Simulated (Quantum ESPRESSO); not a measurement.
# Li3Sb (P6/mmm) in Quantum ESPRESSO: real-space fields with Q2D

Aim: the real-space fields of Li3Sb with Q2D.

Everything below comes from runs of Quantum ESPRESSO 7.5. Logs are shortened: lines on timing, memory, paths and dates and some standing lists are left out, and cuts for length are marked.

### Step 1. The crystal as given

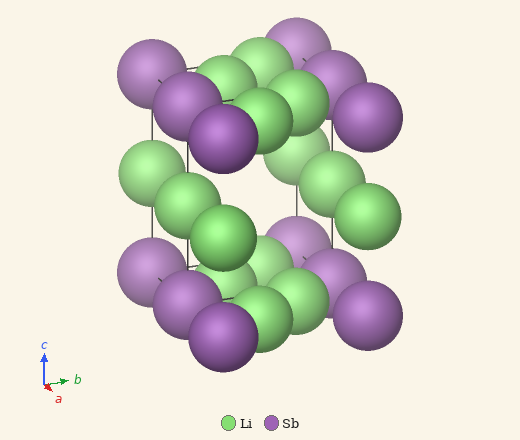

The structure, seen slightly off an axis (lithium green, antimony purple).

The cell was built by a generator and needn't be a form met in nature.

### Step 2. Real-space fields, Q2D

Contents of pw.in:

```
&CONTROL
  calculation = 'scf'
  prefix = 'pwscf'
  outdir = './tmp'
  pseudo_dir = './pseudo'
  tprnfor = .true.
  tstress = .true.
  disk_io = 'low'
/
&SYSTEM
  ibrav = 0
  nat = 4
  ntyp = 2
  ecutwfc = 36
  ecutrho = 216
  nbnd = 19
  input_dft = 'q2d'
  occupations = 'smearing'
  smearing = 'mv'
  degauss = 0.00367493
/
&ELECTRONS
  conv_thr = 8d-10
  electron_maxstep = 120
  mixing_beta = 0.5
/
ATOMIC_SPECIES
Li     6.9400 Li.GGA_PBE-JTH.UPF
Sb   121.7600 Sb.GGA_PBE-JTH.UPF
CELL_PARAMETERS angstrom
   4.1615672400    0.0000000000    0.0000000000
  -2.0807836200    3.6040229500    0.0000000000
   0.0000000000    0.0000000000    4.3921020400
ATOMIC_POSITIONS crystal
Li     0.0000000000    0.0000000000    0.5000000000
Li     0.3333333300    0.6666666700    0.0000000000
Li     0.6666666700    0.3333333300    0.0000000000
Sb     0.0000000000    0.0000000000    0.0000000000
K_POINTS automatic
7 7 6 1 1 1
```

Contents of pp_density.in:

```
&INPUTPP
  prefix = 'pwscf'
  outdir = './tmp'
  filplot = 'density.dat'
  plot_num = 0
/
&PLOT
  nfile = 1
  filepp(1) = 'density.dat'
  iflag = 3
  output_format = 6
  fileout = 'density.cube'
/
```

Contents of pp_potential.in:

```
&INPUTPP
  prefix = 'pwscf'
  outdir = './tmp'
  filplot = 'potential.dat'
  plot_num = 11
/
&PLOT
  nfile = 1
  filepp(1) = 'potential.dat'
  iflag = 3
  output_format = 6
  fileout = 'potential.cube'
/
```

Contents of pp_potential_ks.in:

```
&INPUTPP
  prefix = 'pwscf'
  outdir = './tmp'
  filplot = 'potential_ks.dat'
  plot_num = 1
/
&PLOT
  nfile = 1
  filepp(1) = 'potential_ks.dat'
  iflag = 3
  output_format = 6
  fileout = 'potential_ks.cube'
/
```

Potentials or basis: JTH 2.0 PBE.

On the command line:

```bash
$ OMP_NUM_THREADS=1 pw.x -in pw.in > pw.out
$ OMP_NUM_THREADS=1 pp.x -in pp_density.in > pp_density.out
$ OMP_NUM_THREADS=1 pp.x -in pp_potential.in > pp_potential.out
$ OMP_NUM_THREADS=1 pp.x -in pp_potential_ks.in > pp_potential_ks.out
```

pw.out:

```text
This program is part of the open-source Quantum ESPRESSO suite
     for quantum simulation of materials; please cite
         "P. Giannozzi et al., J. Phys.:Condens. Matter 21 395502 (2009);
         "P. Giannozzi et al., J. Phys.:Condens. Matter 29 465901 (2017);
         "P. Giannozzi et al., J. Chem. Phys. 152 154105 (2020);
     in publications or presentations arising from this work. More details at

     file Li.GGA_PBE-JTH.UPF: wavefunction(s)  1S 2S 0S 2P 0P renormalized
     file Sb.GGA_PBE-JTH.UPF: wavefunction(s)  0S 0P 4D 0D renormalized

     IMPORTANT: XC functional enforced from input :
     Exchange-correlation= Q2D
                           (   1   4  19  12   0   0   0)
     Any further DFT definition will be discarded
     Please, verify this is what you really want

     Message from routine setup:
     using ibrav=0 with symmetry is DISCOURAGED, use correct ibrav instead

     G-vector sticks info
     --------------------
     sticks:   dense  smooth     PW     G-vecs:    dense   smooth      PW
     Sum         925     613    199                23895    12907    2473

     Using Slab Decomposition

     bravais-lattice index     =            0
     lattice parameter (alat)  =       7.8642  a.u.
     unit-cell volume          =     444.5427 (a.u.)^3
     number of atoms/cell      =            4
     number of atomic types    =            2
     number of electrons       =        24.00
     number of Kohn-Sham states=           19
     kinetic-energy cutoff     =      36.0000  Ry
     charge density cutoff     =     216.0000  Ry
     scf convergence threshold =      8.0E-10
     mixing beta               =       0.5000
     number of iterations used =            8  plain     mixing
     Exchange-correlation= Q2D
                           (   1   4  19  12   0   0   0)

     celldm(1)=   7.864222  celldm(2)=   0.000000  celldm(3)=   0.000000
     celldm(4)=   0.000000  celldm(5)=   0.000000  celldm(6)=   0.000000

     crystal axes: (cart. coord. in units of alat)
               a(1) = (   1.000000   0.000000   0.000000 )
               a(2) = (  -0.500000   0.866025   0.000000 )
               a(3) = (   0.000000   0.000000   1.055396 )

     reciprocal axes: (cart. coord. in units 2 pi/alat)
               b(1) = (  1.000000  0.577350 -0.000000 )
               b(2) = (  0.000000  1.154701  0.000000 )
               b(3) = (  0.000000 -0.000000  0.947512 )

     PseudoPot. # 1 for Li read from file:
     Li.GGA_PBE-JTH.UPF
     Pseudo is Projector augmented-wave + core cor, Zval =  3.0
     Generated using ATOMPAW code
     Shape of augmentation charge: BESSEL
     Using radial grid of  865 points,  5 beta functions with:
                l(1) =   0
                l(2) =   0
                l(3) =   0
                l(4) =   1
                l(5) =   1
     Q(r) pseudized with 0 coefficients

     PseudoPot. # 2 for Sb read from file:
     Sb.GGA_PBE-JTH.UPF
     Pseudo is Projector augmented-wave + core cor, Zval = 15.0
     Generated using ATOMPAW code
     Shape of augmentation charge: BESSEL
     Using radial grid of 1092 points,  6 beta functions with:
                l(1) =   0
                l(2) =   0
                l(3) =   1
                l(4) =   1
                l(5) =   2
                l(6) =   2
     Q(r) pseudized with 0 coefficients

     atomic species   valence    mass     pseudopotential
     Li                3.00     6.94000     Li( 1.00)
     Sb               15.00   121.76000     Sb( 1.00)

     24 Sym. Ops., with inversion, found

   Cartesian axes

     site n.     atom                  positions (alat units)
         1        Li     tau(   1) = (   0.0000000   0.0000000   0.5276981  )
         2        Li     tau(   2) = (  -0.0000000   0.5773503   0.0000000  )
         3        Li     tau(   3) = (   0.5000000   0.2886751   0.0000000  )
         4        Sb     tau(   4) = (   0.0000000   0.0000000   0.0000000  )

     number of k points=    48  Marzari-Vanderbilt smearing, width (Ry)=  0.0037
                       cart. coord. in units 2pi/alat
        k(    1) = (   0.0714286   0.1237179   0.0789593), wk =   0.0272109
        k(    2) = (   0.0714286   0.1237179   0.2368779), wk =   0.0272109
        k(    3) = (   0.0714286   0.1237179   0.3947965), wk =   0.0272109
        k(    4) = (   0.0714286   0.2886751   0.0789593), wk =   0.0544218
        k(    5) = (   0.0714286   0.2886751   0.2368779), wk =   0.0544218
        k(    6) = (   0.0714286   0.2886751   0.3947965), wk =   0.0544218
[... 40 lines left out ...]
        k(   47) = (  -0.5000000  -0.8660254   0.2368779), wk =   0.0136054
        k(   48) = (  -0.5000000  -0.8660254   0.3947965), wk =   0.0136054

     Dense  grid:    23895 G-vectors     FFT dimensions: (  40,  40,  40)

     Smooth grid:    12907 G-vectors     FFT dimensions: (  32,  32,  32)

     Initial potential from superposition of free atoms

     starting charge      23.9856, renormalised to      24.0000
     Starting wfcs are   45 randomized atomic wfcs

     Self-consistent Calculation

     iteration #  1     ecut=    36.00 Ry     beta= 0.50
     Davidson diagonalization with overlap
     ethr =  1.00E-02,  avg # of iterations =  2.0

     Threshold (ethr) on eigenvalues was too large:
     Diagonalizing with lowered threshold

     Davidson diagonalization with overlap
     ethr =  6.46E-04,  avg # of iterations =  1.9

     total energy              =    -513.83169111 Ry
     estimated scf accuracy    <       0.15744825 Ry
[... 64 lines left out ...]
     iteration # 11     ecut=    36.00 Ry     beta= 0.50
     Davidson diagonalization with overlap
     ethr =  3.36E-12,  avg # of iterations =  3.0

     End of self-consistent calculation

          k = 0.0714 0.1237 0.0790 (  1617 PWs)   bands (ev):

   -39.6189 -39.1638 -39.0337 -22.2359 -22.1472 -22.1469 -22.1372 -22.1369
    -3.8498   3.0079   4.3344   4.6794   7.7697   9.1048   9.3160  11.6082
    12.8723  13.0547  13.4488
[... 261 lines left out ...]
   -39.6153 -39.1347 -39.0622 -22.2586 -22.1507 -22.1488 -22.1297 -22.1283
    -3.5677   2.8391   3.1969   3.9512   6.3585   9.8902   9.9542  10.6567
    13.2929  14.1727  15.3097

          k =-0.5000-0.8660 0.0790 (  1610 PWs)   bands (ev):

   -39.6184 -39.1207 -39.0757 -22.2380 -22.1502 -22.1476 -22.1277 -22.1258
    -3.4221   1.8221   3.3441   4.1306   8.2052   8.7859  10.5857  11.5105
    12.0957  12.6403  15.1330

          k =-0.5000-0.8660 0.2369 (  1620 PWs)   bands (ev):

   -39.6169 -39.1207 -39.0760 -22.2486 -22.1508 -22.1483 -22.1277 -22.1258
    -3.4554   2.1231   3.5210   3.9545   6.4533   9.2922  10.6468  11.1206
    13.0772  13.2232  15.6342

          k =-0.5000-0.8660 0.3948 (  1616 PWs)   bands (ev):

   -39.6152 -39.1207 -39.0759 -22.2591 -22.1514 -22.1489 -22.1276 -22.1258
    -3.4882   2.5560   3.7221   3.8049   5.2748   9.7063   9.9161  10.5230
    14.4457  15.6142  15.8875

     the Fermi energy is     5.3710 ev

!    total energy              =    -513.87933385 Ry
     total all-electron energy =      -513.879334 Ry
     estimated scf accuracy    <          7.5E-11 Ry
     smearing contrib. (-TS)   =      -0.00001138 Ry
     internal energy E=F+TS    =    -513.87932247 Ry

     The total energy is F=E-TS. E is the sum of the following terms:
     one-electron contribution =    -135.83391295 Ry
     hartree contribution      =      70.77358488 Ry
     xc contribution           =     -28.13741599 Ry
     ewald contribution        =    -108.36466416 Ry
     one-center paw contrib.   =    -312.31691424 Ry

     convergence has been achieved in  11 iterations

     Forces acting on atoms (cartesian axes, Ry/au):

     atom    1 type  1   force =    -0.00000000   -0.00000000   -0.00000000
     atom    2 type  1   force =    -0.00000000   -0.00000000    0.00000000
     atom    3 type  1   force =     0.00000000   -0.00000000    0.00000000
     atom    4 type  2   force =     0.00000000   -0.00000000    0.00000000

     Total force =     0.000000     Total SCF correction =     0.000000

     Computing stress (Cartesian axis) and pressure

          total   stress  (Ry/bohr**3)                   (kbar)     P=      174.22
   0.00104361  -0.00000000   0.00000000          153.52       -0.00        0.00
  -0.00000000   0.00104361   0.00000000           -0.00      153.52        0.00
   0.00000000   0.00000000   0.00146566            0.00        0.00      215.61

=------------------------------------------------------------------------------=
   JOB DONE.
=------------------------------------------------------------------------------=
```

Wall time 18 s (1 thread of AMD EPYC 9R45 (Zen 5), shared host); peak memory 0.15 GiB.

What came out:

* Free energy: -6991.6845 eV
* Pressure: 17.4 GPa
* Band gap on the k mesh: none (metal or under the smearing width)

Levels at points of the mesh, in eV from the Fermi level:
```tsv
k point	band 10	band 11	band 12	band 13	band 14	band 15
(0.07, 0.07, 0.08)	-2.36	-1.04	-0.69	2.40	3.73	3.94
```

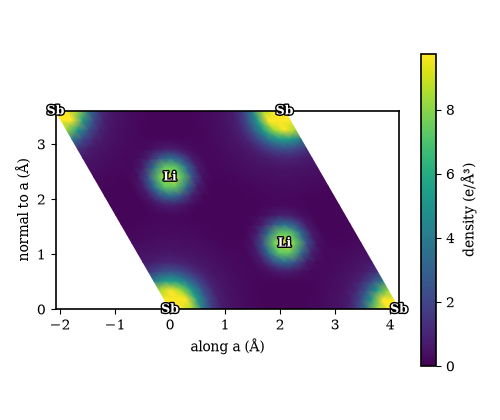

Electron density as the program wrote it (valence pseudo-density) in the ab plane at z = 0.000 (fractional), which holds Li and Sb.

Caveat: the potentials were made for another functional, which shifts forces and pressure; the cutoff is low for these files, which shifts pressure and relaxed volume; so large a pressure means that the cell lies far from this level's equilibrium, or that cutoff or potentials fall short.
